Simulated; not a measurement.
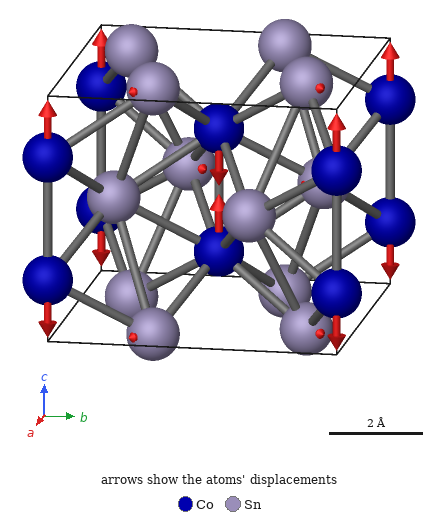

Lattice vibrations of solid CoSn$_{2}$ (a generated structure), space group I4/mcm (No. 140), at the zone centre. The optical levels lie at 96, 101, 111 (×2), 112, 116 (×2), 129, 142, 151 (×2), 163, 178 (×2), 207 cm⁻¹. One mode is drawn. The red arrows are the displacements of the atoms (eigenvector over the root of the mass), of arbitrary overall length and sign. A ball-and-stick model of the conventional cell (2 times the calculation's cell), seen slightly off an axis. Lengths and directions refer to the drawn axes.

The calculation used DFT PBE, scalar-relativistic, plane waves, PAW. Set-up: plane-wave cutoff 420 eV; k-point mesh 10 × 10 × 10; occupations fermi dirac; smearing width 0.15 eV; no spin polarisation.

The frequencies depend somewhat on the k-mesh and the smearing.

To which level does it belong?

The level at 207 cm⁻¹. This is the A₂g mode, the highest optical level, silent by symmetry (neither infrared- nor Raman-active). Atoms of one kind move against one another, with no net shift of any sublattice; the kinetic energy is shared as Co 84 %, Sn 16 %.

Timing: a run of the PBE phonon calculation behind this took 28 min (wall time) on 4 threads of Intel Xeon Platinum 8488C (Sapphire Rapids), with a peak memory of 6.5 GiB. Command: `dft run input.yaml --threads 4 --pin off --max-ram 8192MiB --backend cpu --events-out ev --progress --plain --runs-dir out`. The host was shared, and the program was a development build.
